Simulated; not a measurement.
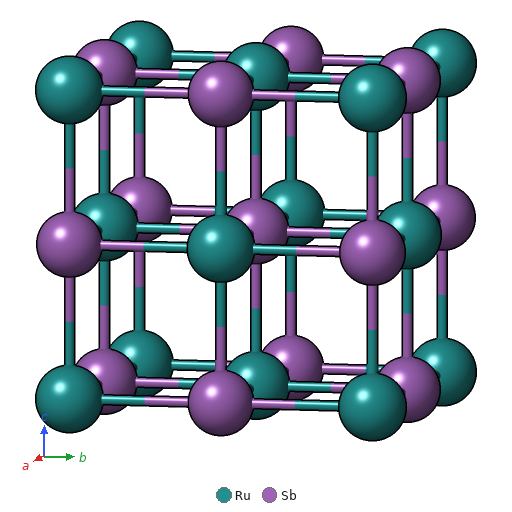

System: SbRu, space group Fm-3m (No. 225) (cell built by us, not taken from a database). The picture shows the conventional cell.

The given structure:
```yaml
crystal:
  lattice:
    - [0.00000, 2.69425, 2.69425]
    - [2.69425, 0.00000, 2.69425]
    - [2.69425, 2.69425, 0.00000]
  atoms:
    - { symbol: Ru, position: [0.00000, 0.00000, 0.00000] }
    - { symbol: Sb, position: [0.50000, 0.50000, 0.50000] }
```

One of the inputs:
```
crystal:
  lattice:
    - [0.0, 2.6942462634, 2.6942462634]
    - [2.6942462634, 0.0, 2.6942462634]
    - [2.6942462634, 2.6942462634, 0.0]
  atoms:
    - { symbol: Ru, position: [0.0, 0.0, 0.0] }
    - { symbol: Sb, position: [0.5, 0.5, 0.5] }
kpoints:
  mp_grid: { grid: [12, 12, 12] }
  band_path:
    path:
      - [0.0, 0.0, 0.0]
      - [0.5, 0.0, 0.5]
      - [0.625, 0.25, 0.625]
      - [0.375, 0.375, 0.75]
      - [0.0, 0.0, 0.0]
      - [0.5, 0.5, 0.5]
      - [0.5, 0.25, 0.75]
      - [0.5, 0.0, 0.5]
    npoints: 14
scf:
  occupations: { method: fermi_dirac, width: 0.08 }
hamiltonian:
  xc: pbe
  pseudopotentials: { kind: paw }
output:
  forces: true
  stress: true
  eigenvalues: true
  efg: { contact_densities: true }
  populations: true
  bader: true
  dos: { projected: true, de: 0.2, e_range: [-14, 8] }
  write_density: true
  write_potential: true
  elf: true
  volumetric_format: npy
```

Run as:
```bash
dft run input.yaml --threads 1 --pin off --max-ram 2048MiB --backend cpu --events-out ev --progress --plain --runs-dir out
```

How it was computed, with an electronic-structure code: periodic Kohn-Sham DFT of a crystal at fixed atoms, scaled to the stated factor times the given cell; pressure positive in compression. Level: PBE.

- method: frozen-core PAW
- relativity: scalar
- k mesh: 12×12×12
- occupations: Fermi–Dirac
- smearing width: 0.08 eV
- wave cutoff: 420 eV
- PAW set: soft_2

V(given) is 19.56 Å³/atom.

Predict the pressure against V/V(given). The V/V(given) takes the values 0.950, 0.975, 1.000, 1.025, 1.050.

The pressure falls from 7.8 GPa at V/V(given) 0.950 to −5.8 GPa at 1.050, and changes sign near 1.000. The volume at zero pressure from a fit of the pressures is 19.6 Å³/atom. The bulk modulus from that fit is 135 GPa.

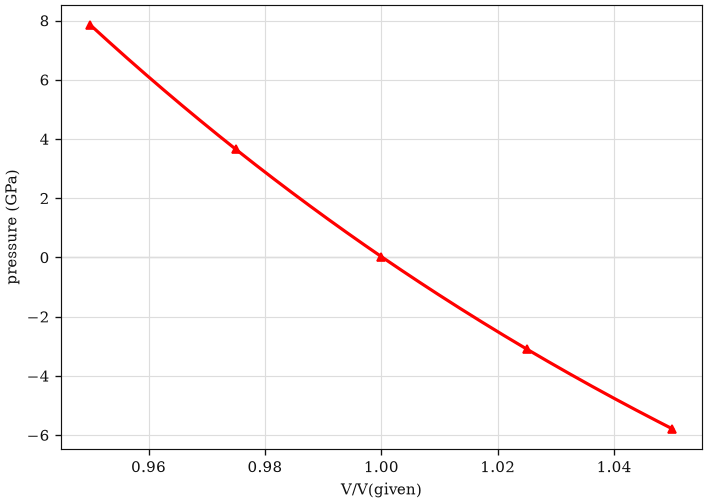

Keep in mind: no spin-orbit coupling on heavy atoms.

Timing: 5 timed runs behind this (inputs of 2 atoms) needed 4.8 to 18 s of wall time each (median 5.9 s), on one thread of Arm Neoverse V1. The hosts were shared, so the times are rough. The program was a development build.
